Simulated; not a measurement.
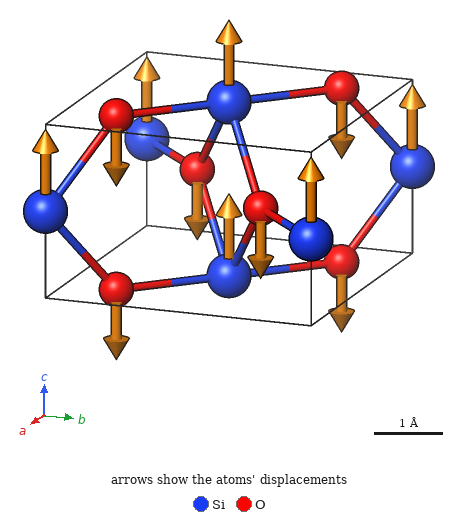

One vibrational mode of crystalline SiO2 (a generated structure) at the zone centre. Displacements are drawn as orange arrows; their common scale and sign are arbitrary. The picture is a ball-and-stick view of the cell of the calculation, seen slightly off an axis.

Level of theory: DFT PBE, scalar-relativistic, plane waves, PAW. Set-up: plane-wave cutoff 420 eV; k-point mesh 6 × 6 × 8; occupations fixed; no spin polarisation.

Frequencies are those without the non-analytic (LO–TO) term.

Q: What mode is this, and where does it lie in the spectrum?

A: This is the A₂u mode at 628 cm⁻¹, optical level 7 of 11, counted from below, infrared-active by symmetry. The Si sublattice moves against the O sublattice, along c; it stretches short O–Si bonds (1.77 Å); the kinetic energy is shared as Si 53 %, O 47 %. Its infrared intensity is 52 (D/Å)²/amu.

Time and hardware: the PBE phonon run behind this took 7.2 min on one thread of Intel Xeon Platinum 8375C (Ice Lake), with a peak memory of 0.92 GiB. The host was shared, so the time is rough. The program was a development build.
